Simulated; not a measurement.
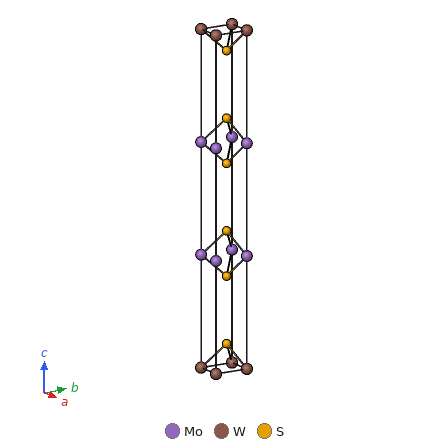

System: Mo₂WS₆, space group P-6m2 (No. 187) (cell built by us, not taken from a database). The picture shows the cell.

Starting cell:
```
CELL_PARAMETERS angstrom
3.18579 0.00000 0.00000
-1.59290 2.75898 0.00000
0.00000 0.00000 23.35663
ATOMIC_POSITIONS crystal
Mo 0.00000 0.00000 0.66647
Mo 0.00000 0.00000 0.33353
W 0.00000 0.00000 0.00000
S 0.33333 0.66667 0.73336
S 0.33333 0.66667 0.06730
S 0.33333 0.66667 0.40043
S 0.33333 0.66667 0.93270
S 0.33333 0.66667 0.26664
S 0.33333 0.66667 0.59957
```

Computed with an electronic-structure code: proper piezoelectric stress tensor of an insulator from Berry phases at small strains, Voigt columns xx yy zz yz xz xy, Cartesian axes of the cell vectors; plane waves with PAW datasets, Γ-centred k mesh. Level: PBE, no spin polarisation.

```csv
setting,value
wave cutoff,420 eV
k mesh,12×12×2
occupations,fixed
pressure,0 GPa
ions,relaxed
strain amplitude,0.002
```

Predict the piezoelectric tensor e in Voigt notation.

The largest components, equal in size at 0.414 C/m², are e16, e21 and e22. Three components exceed 1 % of the largest: e16 = 0.414, e21 = 0.414, e22 = −0.414 C/m².

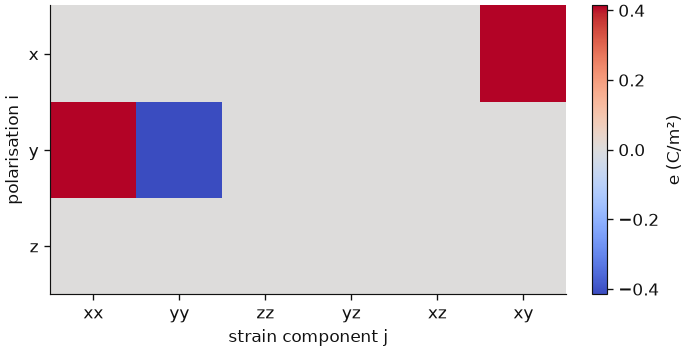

The PBE elastic-constant run behind this (9 atoms in its input) took 27 min on 4 threads of Arm Neoverse N1, with a peak memory of 1.4 GiB. The command was `dft run input.yaml --threads 4 --pin off --max-ram 8192MiB --backend cpu --events-out ev --progress --plain --runs-dir out`. The host was shared with other jobs. The program was a development build.
